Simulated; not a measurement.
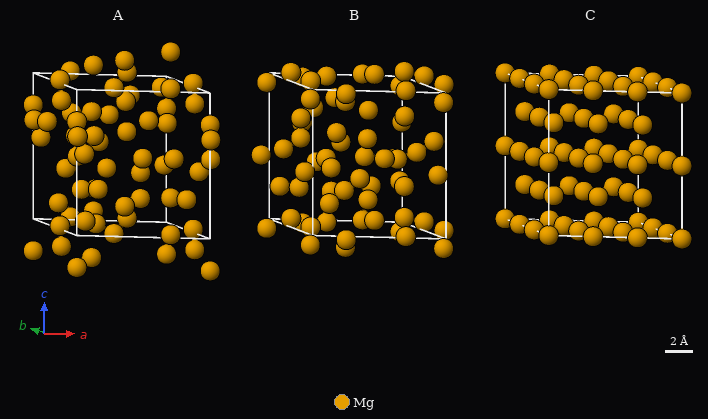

A Born-Oppenheimer molecular dynamics run of a 36-atom cell of Mg, 900 fs long. The cell was cut from the hcp crystal. 3 frames in shuffled order; frame C is the first. A spheres-only model of the simulation cell, seen slightly off an axis. Atoms are followed out of the cell.

Theory: DFT PBEsol, scalar-relativistic, plane waves, PAW. Settings: plane-wave cutoff 420 eV; k-point mesh 1 × 1 × 1; Fermi-Dirac smearing 0.16 eV; low-accuracy preset; volume 1.15 times that of the reference crystal; Nosé-Hoover thermostat (NVT); set temperature 1800 K; time step 3 fs; thermostat time 100.0 fs.

Q: Put the frames in order of time.

A: C, B, A, at 0 fs, 537 fs, 900 fs; the root-mean-square distance from the start grows as 0.00, 1.10, 2.19 Å. Root-mean-square distances from the starting positions over the second half, with the common drift of all atoms taken out: Mg 1.54 Å. That is a large part of the typical shortest distance between atoms in the first frame, about 3.4 Å and still growing: the atoms leave their places as in a liquid, so the crystal loses its order.

Limits of the set-up: the k-point mesh is coarse for a cell with partly filled bands; the program's low-accuracy preset was used.

Cost: 14 min on 4 threads of Arm Neoverse V2, on a shared host, peak memory 0.99 GiB.
